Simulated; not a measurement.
## Geometry relaxation of GaN (part 2 of 2)

GaN (P6₃/mmc, 4 atoms in the cell); DFT, PBE, PAW with the program's default frozen-core files, scalar-relativistic, no spin polarisation; cutoff 420 eV, 12×12×7 k-mesh, Fermi–Dirac smearing of 0.1 eV. The structure was built on a prototype by a generator; it need not be a known phase. Its volume is 0.70 times that of the source entry. It belongs to a series of runs on one base structure; here: NiAs relaxed under pressure, PAW files.

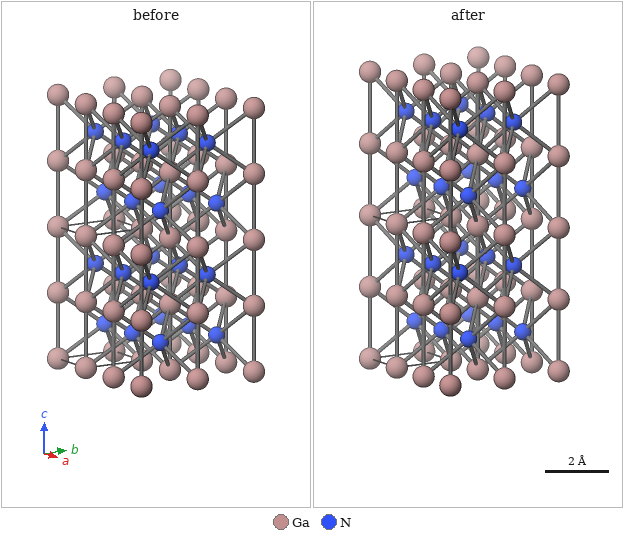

Before (left) and after (right) the relaxation, at one scale (ball-and-stick view of the cell of the calculation, repeated 3 × 2 × 2, seen slightly off an axis). No atom moves by more than 0.005 Å relative to the cell. The volume changes by +0.8 %, with a = b 2.727 → 2.626 Å (−3.7 %), c 4.227 → 4.596 Å (+8.7 %). Among the contacts that change: Ga1–Ga2 2.113 → 2.298 Å, Ga1–N3 1.896 → 1.902 Å. Among the angles that change: Ga1–N3–Ga2 67.7° → 74.3°, Ga1–N3–Ga1 92.0° → 87.3°, Ga1–N3–Ga2 130.9° → 133.0°. The space group stays P6_3/mmc (No. 194). Over 5 geometry steps the energy falls by 1.042 eV per cell of the calculation. All forces vanish by symmetry, so only the cell relaxes. Pressure: 187.30 GPa at the start and 170.02 GPa at the end. The basis was re-selected once at an unchanged geometry, which shifts the energy a little without any move. The energy change given includes the shifts at the re-selections in mid-walk, which come without any move. A last SCF at the same geometry on a re-selected plane-wave basis shifts the energy by next to nothing (0.0 meV per cell of the calculation). (Atoms are counted from 1 in the order of the input.)

```
basis re-selected at this cell: Δ(F+E_penalty+E_count) = -2.783e-5 eV, ΔP = -0.001 GPa vs the last step (what re-selecting the basis moved, of the pressure what is left beyond the Pulay correction that the steps carried, after the strain that the cell walked since its last selection, with what the two solves' SCF thresholds leave and, on support functions, any second-order correction that the steps lacked; it is no measure of the basis error at this ecutwfc). This SCF's stress stands 2.19e-2 GPa from its target on what of the cell is left free (relax.cell.stress_tol is 8.50e-2 GPa) and its largest allowed force component is 9.16e-16 eV/Å (relax.f_tol is 5.00e-3 eV/Å): within both
SCF converged after 7 iterations
Free energy (F): -8328.698756 eV
Harris-Foulkes:  -8328.698756 eV  (|F-HF|=3.64e-12)
Internal energy: -8328.698756 eV  (E = F + TS)
E sigma→0 (E₀):  -8328.698756 eV
Fermi energy:    21.870947 eV
--- Per-component energies (eV) ---
  E_band       = 303.306703
  E_kinetic    = 533.526956
  E_local      = -2831.523883  (includes V_loc(G=0)·N_el)
  E_nonlocal   = 962.142400
  E_hartree    = 1404.917399
  E_xc         = -269.584330
  E_vxc        = -284.662457  (∫ρ·V_xc dr)
  E_paw        = -4248.985108  (= ΣΔE_a)
  E_vpaw       = -886.011166  (= ΣTr[D̂ρ^β])
  E_aug_tail   = 0.000054  (compensation charges beyond the density's cutoff)
  E_ewald      = -3879.192244
  E_smearing   = -0.000000  (= −TS)
  E_closure    = -0.000000  (closes the sum)
  Σ components = -8328.698756   (vs F -8328.698756, Δ=0.00e0)
--- Forces (eV/Å), atoms counted from 1 ---
  atom   1  Ga     0.00000000     0.00000000    -0.00000000
  atom   2  Ga    -0.00000000     0.00000000     0.00000000
  atom   3  N     -0.00000000     0.00000000     0.00000000
  atom   4  N      0.00000000    -0.00000000    -0.00000000
  max |Σ_I F_I| component: 1.11e-16 eV/Å
--- Stress (GPa, compression-positive) ---
      170.019998      -0.000000      -0.000000
       -0.000000     170.019998       0.000000
       -0.000000       0.000000     170.021927
  P = ⅓ Tr σ = 170.0206 GPa (1700.206 kbar)
--- Band table (eV; the first three rows and the last of 76) ---
  k-point 0: bands = ["-1.2889", "2.8901", "4.5187", "4.6374", "4.8919", "4.8919", "5.3655", "5.3655", "5.3933", "5.3933", "5.9401", "5.9401", "9.4843", "17.9702", "19.1148", "19.1148", "20.1214", "20.1214", "25.9759", "26.9665", "33.0949", "33.0949"]
  k-point 1: bands = ["-1.1647", "2.4207", "4.5577", "4.8143", "4.9219", "4.9219", "5.3741", "5.3741", "5.3854", "5.3854", "5.9021", "5.9021", "9.8968", "17.4081", "19.1742", "19.1742", "20.0811", "20.0811", "26.4118", "27.1084", "33.1324", "33.1393"]
  k-point 2: bands = ["-0.7968", "1.5129", "4.6649", "4.9664", "5.0041", "5.0041", "5.3178", "5.3178", "5.4448", "5.4448", "5.8009", "5.8009", "11.0146", "16.0359", "19.3354", "19.3354", "19.9632", "19.9632", "27.3627", "27.5051", "32.0418", "32.3976"]
  k-point 75: bands = ["2.6094", "2.6094", "4.8507", "4.8507", "5.1243", "5.2115", "5.2115", "5.5338", "5.5737", "5.5737", "8.3601", "8.3601", "11.1747", "11.6942", "12.2448", "12.2448", "18.6577", "18.6577", "26.8068", "26.8068", "27.2084", "29.2521"]
--- Relaxed structure (6 steps of the walk, 6 accepted, 2 SCFs on fresh bases) ---
  F+E_penalty+E_count = -8328.69875618 eV   max|allowed force component| = 9.159e-16 eV/Å   (the final SCF, on the basis selected at the relaxed cell)
  cell:  # Å, volume = 27.4379 Å³
    - [2.625561910155256, -2.2340263113922285e-32, -1.1602969608175203e-33]
    - [-1.312780955077628, 2.273803313403248, 3.3936797087454446e-33]
    - [-1.3925382177267582e-33, 5.035618337432465e-33, 4.595948488594193]
  atoms:
    - { symbol: Ga, position: [-3.7555599995487906e-34, -9.475347563438812e-34, -1.5425249689561346e-36] }
    - { symbol: Ga, position: [-3.486244249250478e-34, -9.422255460769233e-34, 0.5] }
    - { symbol: N, position: [0.3333333333333333, 0.6666666666666666, 0.25] }
    - { symbol: N, position: [0.6666666666666666, 0.3333333333333333, 0.7500000000000001] }
```

File rho_z.tsv
```
# z_ang	rho[e/angstrom^3]
# format = dft-planar-average/11
# lattice	2.625561910	-0.000000000	-0.000000000
# lattice	-1.312780955	2.273803313	0.000000000
# lattice	-0.000000000	0.000000000	4.595948489
# sites	4
# site	31	0.000000000	-0.000000000	-0.000000000
# site	31	-0.000000000	0.000000000	2.297974244
# site	7	-0.000000000	1.515868876	1.148987122
# site	7	1.312780955	0.757934438	3.446961366
0.000000	3.000022e0
0.143623	2.503159e0
0.287247	1.565198e0
0.430870	9.469465e-1
0.574494	7.589975e-1
0.718117	8.001556e-1
0.861740	9.090904e-1
1.005364	9.979605e-1
1.148987	1.029850e0
1.292611	9.979605e-1
1.436234	9.090904e-1
1.579857	8.001556e-1
1.723481	7.589975e-1
1.867104	9.469465e-1
2.010727	1.565198e0
2.154351	2.503159e0
2.297974	3.000022e0
2.441598	2.503159e0
2.585221	1.565198e0
2.728844	9.469465e-1
2.872468	7.589975e-1
3.016091	8.001556e-1
3.159715	9.090904e-1
3.303338	9.979605e-1
3.446961	1.029850e0
3.590585	9.979605e-1
3.734208	9.090904e-1
3.877832	8.001556e-1
4.021455	7.589975e-1
4.165078	9.469465e-1
4.308702	1.565198e0
4.452325	2.503159e0
```

File v_z.tsv
```
# z_ang	v_es[eV]	v_tot[eV]
# format = dft-planar-average/11
# xc	pbe
# density_cutoff_ev	1680
# datasets	Ga=:simpson_from_first_knot:soft	N=:simpson_from_first_knot:soft
# lattice	2.625561910	-0.000000000	-0.000000000
# lattice	-1.312780955	2.273803313	0.000000000
# lattice	-0.000000000	0.000000000	4.595948489
# sites	4
# site	31	0.000000000	-0.000000000	-0.000000000
# site	31	-0.000000000	0.000000000	2.297974244
# site	7	-0.000000000	1.515868876	1.148987122
# site	7	1.312780955	0.757934438	3.446961366
0.000000	8.091044e0	-5.584002e0
0.143623	8.283437e0	-5.372608e0
0.287247	8.885205e0	-4.727980e0
0.430870	9.621177e0	-3.966997e0
0.574494	9.770986e0	-3.862319e0
0.718117	9.342109e0	-4.455017e0
0.861740	8.693464e0	-5.323901e0
1.005364	7.980853e0	-6.199022e0
1.148987	7.620591e0	-6.619092e0
1.292611	7.980853e0	-6.199022e0
1.436234	8.693464e0	-5.323901e0
1.579857	9.342109e0	-4.455017e0
1.723481	9.770986e0	-3.862319e0
1.867104	9.621177e0	-3.966997e0
2.010727	8.885205e0	-4.727980e0
2.154351	8.283437e0	-5.372608e0
2.297974	8.091044e0	-5.584002e0
2.441598	8.283437e0	-5.372608e0
2.585221	8.885205e0	-4.727980e0
2.728844	9.621177e0	-3.966997e0
2.872468	9.770986e0	-3.862319e0
3.016091	9.342109e0	-4.455017e0
3.159715	8.693464e0	-5.323901e0
3.303338	7.980853e0	-6.199022e0
3.446961	7.620591e0	-6.619092e0
3.590585	7.980853e0	-6.199022e0
3.734208	8.693464e0	-5.323901e0
3.877832	9.342109e0	-4.455017e0
4.021455	9.770986e0	-3.862319e0
4.165078	9.621177e0	-3.966997e0
4.308702	8.885205e0	-4.727980e0
4.452325	8.283437e0	-5.372608e0
```

Trajectory as extended XYZ (Å, eV, eV/Å), 8 frames, from step=1 to step=8
```
4
Lattice="2.7270 0.0000 0.0000 -1.3635 2.3617 0.0000 0.0000 0.0000 4.2269" Properties=species:S:1:pos:R:3:forces:R:3 step=1 energy=-8327.65710 pressure_GPa=187.30
Ga    0.0000    0.0000    0.0000    0.0000   0.0000   0.0000
Ga    0.0000    0.0000    2.1134    0.0000   0.0000   0.0000
N     0.0000    1.5744    1.0567    0.0000   0.0000   0.0000
N     1.3635    0.7872    3.1702    0.0000   0.0000   0.0000
4
Lattice="2.6723 0.0000 0.0000 -1.3362 2.3143 0.0000 0.0000 0.0000 4.4297" Properties=species:S:1:pos:R:3:forces:R:3 step=2 energy=-8328.48865 pressure_GPa=175.17
Ga    0.0000    0.0000    0.0000    0.0000   0.0000   0.0000
Ga    0.0000    0.0000    2.2148    0.0000   0.0000   0.0000
N     0.0000    1.5429    1.1074    0.0000   0.0000   0.0000
N     1.3362    0.7714    3.3223    0.0000   0.0000   0.0000
4
Lattice="2.6263 0.0000 0.0000 -1.3131 2.2744 0.0000 0.0000 0.0000 4.5755" Properties=species:S:1:pos:R:3:forces:R:3 step=3 energy=-8328.57252 pressure_GPa=173.23
Ga    0.0000    0.0000    0.0000    0.0000   0.0000   0.0000
Ga    0.0000    0.0000    2.2878    0.0000   0.0000   0.0000
N     0.0000    1.5163    1.1439    0.0000   0.0000   0.0000
N     1.3131    0.7581    3.4316    0.0000   0.0000   0.0000
4
Lattice="2.6260 0.0000 0.0000 -1.3130 2.2742 0.0000 0.0000 0.0000 4.5888" Properties=species:S:1:pos:R:3:forces:R:3 step=4 energy=-8328.65261 pressure_GPa=170.70
Ga    0.0000    0.0000    0.0000    0.0000   0.0000   0.0000
Ga    0.0000    0.0000    2.2944    0.0000   0.0000   0.0000
N     0.0000    1.5161    1.1472    0.0000   0.0000   0.0000
N     1.3130    0.7581    3.4416    0.0000   0.0000   0.0000
4
Lattice="2.6266 0.0000 0.0000 -1.3133 2.2747 0.0000 0.0000 0.0000 4.5906" Properties=species:S:1:pos:R:3:forces:R:3 step=5 energy=-8328.67648 pressure_GPa=169.99
Ga    0.0000    0.0000    0.0000    0.0000   0.0000   0.0000
Ga    0.0000    0.0000    2.2953    0.0000   0.0000   0.0000
N     0.0000    1.5165    1.1476    0.0000   0.0000   0.0000
N     1.3133    0.7582    3.4429    0.0000   0.0000   0.0000
4
Lattice="2.6266 0.0000 0.0000 -1.3133 2.2747 0.0000 0.0000 0.0000 4.5906" Properties=species:S:1:pos:R:3:forces:R:3 step=6 energy=-8328.68754 pressure_GPa=170.44
Ga    0.0000    0.0000    0.0000    0.0000   0.0000   0.0000
Ga    0.0000    0.0000    2.2953    0.0000   0.0000   0.0000
N     0.0000    1.5165    1.1476    0.0000   0.0000   0.0000
N     1.3133    0.7582    3.4429    0.0000   0.0000   0.0000
4
Lattice="2.6256 0.0000 0.0000 -1.3128 2.2738 0.0000 0.0000 0.0000 4.5959" Properties=species:S:1:pos:R:3:forces:R:3 step=7 energy=-8328.69873 pressure_GPa=170.02
Ga    0.0000    0.0000    0.0000    0.0000   0.0000   0.0000
Ga    0.0000    0.0000    2.2980    0.0000   0.0000   0.0000
N     0.0000    1.5159    1.1490    0.0000   0.0000   0.0000
N     1.3128    0.7579    3.4470    0.0000   0.0000   0.0000
4
Lattice="2.6256 0.0000 0.0000 -1.3128 2.2738 0.0000 0.0000 0.0000 4.5959" Properties=species:S:1:pos:R:3:forces:R:3 step=8 energy=-8328.69876 pressure_GPa=170.02
Ga    0.0000    0.0000    0.0000    0.0000   0.0000   0.0000
Ga    0.0000    0.0000    2.2980    0.0000   0.0000   0.0000
N     0.0000    1.5159    1.1490    0.0000   0.0000   0.0000
N     1.3128    0.7579    3.4470    0.0000   0.0000   0.0000
```

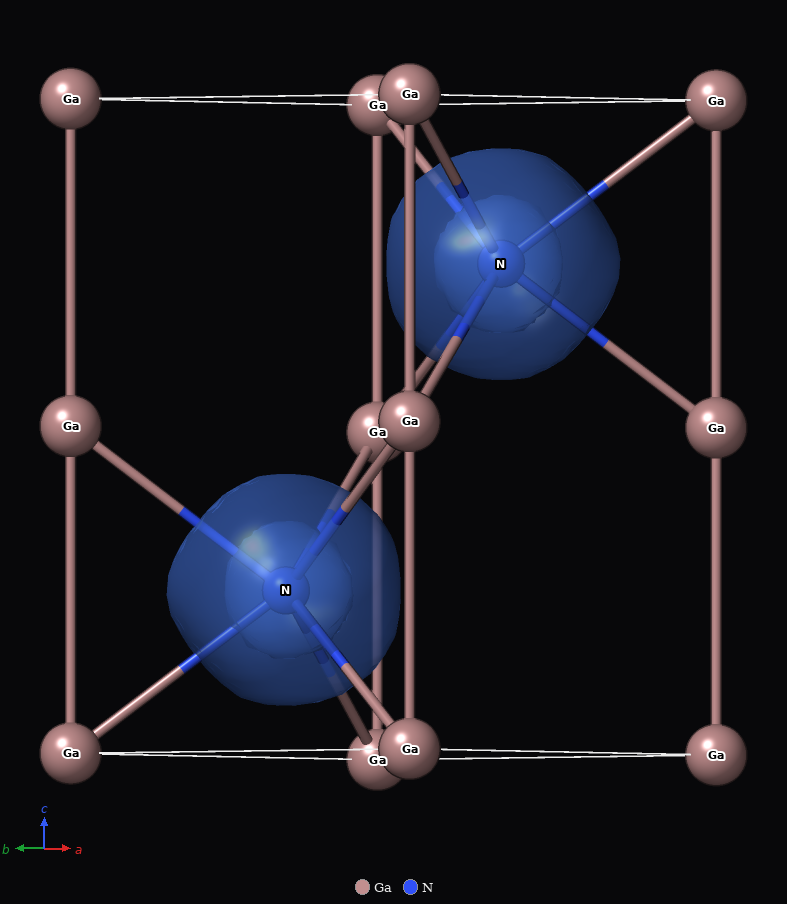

Isosurface of the electron localisation function at 0.7 (blue), seen at an oblique angle. Core shells and regions of very low density are left out. Sticks mark near contacts. The outline is the cell set on symmetry axes. Profiles from the grid: Ga–N (1.90 Å): the ELF is about 0.40 at the midpoint. Ga–Ga (2.30 Å): the ELF is about 0.15 at the midpoint. The fields are those of the smooth PAW valence density.

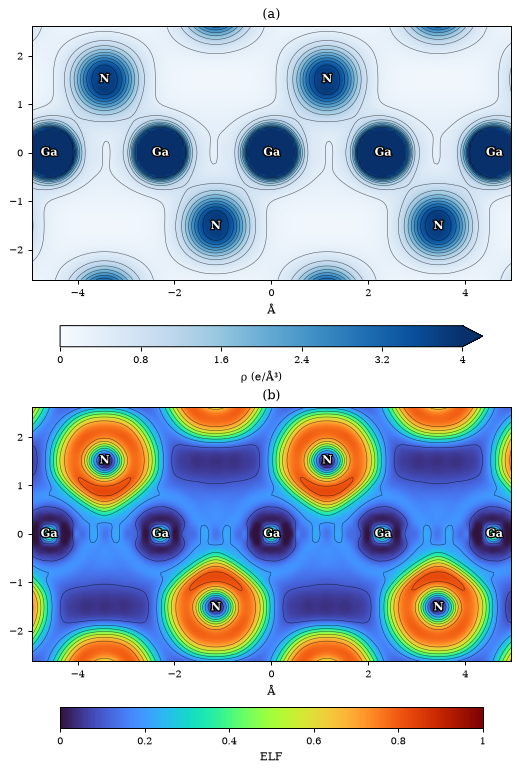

(a) valence electron density; (b) electron localisation function on the (110) plane of the conventional cell. Ga–N (1.90 Å): the density is about 0.8 e/Å³ at the midpoint; the ELF is about 0.40 at the midpoint. Ga–Ga (2.30 Å): ρ is about 0.37 e/Å³ halfway; the ELF is about 0.15 at the midpoint. Away from the nuclei the density in this plane falls to 0.13 e/Å³ at its lowest. The strong features right at Ga lie inside the PAW spheres (semicore, d or f shells) and say nothing about bonding.

This output came from the following input.

Input
```yaml
crystal:
  lattice:
    - [2.7270224464, 0.0, 0.0]
    - [-1.3635112232, 2.3616707153, 0.0]
    - [0.0, 0.0, 4.226884792]
  atoms:
    - { symbol: Ga, position: [0.0, 0.0, 0.0] }
    - { symbol: Ga, position: [0.0, 0.0, 0.5] }
    - { symbol: "N", position: [0.3333333333, 0.6666666667, 0.25] }
    - { symbol: "N", position: [0.6666666667, 0.3333333333, 0.75] }
kpoints:
  mp_grid: { grid: [12, 12, 7] }
scf:
  occupations: { method: fermi_dirac, width: 0.1 }
hamiltonian:
  xc: pbe
  pseudopotentials: { kind: paw }
output:
  forces: true
  stress: true
  eigenvalues: true
  write_density: true
  write_potential: true
  elf: true
  volumetric_format: npy
relax:
  f_tol: 0.005
  max_steps: 40
  cell: { p_target: 170.0, stress_tol: 0.085 }
```

Launched with:
```bash
dft run input.yaml --threads 1 --pin off --max-ram 3584MiB --backend cpu --events-out ev --progress --plain --runs-dir out
```

Summary

```tsv
quantity	value
outcome	converged
space group (tolerance 0.01 Å)	P6₃/mmc (194)
electrons treated	36
free energy	−8328.6988 eV
Fermi energy	21.871 eV
pressure	170.02 GPa
final volume	27.44 Å³
largest force (length of the vector) at the end	under 0.001 eV/Å
final cell	a = 2.626 Å, b = 2.626 Å, c = 4.596 Å, α = 90.00°, β = 90.00°, γ = 120.00°
hardware	1 thread of Intel Xeon (Sapphire Rapids), 64 GiB of memory available, shared host
wall time	21 s
peak memory	0.4 GiB
```

Notes

The cell was relaxed to the target pressure of the input; what is minimised is then the enthalpy E + pV.
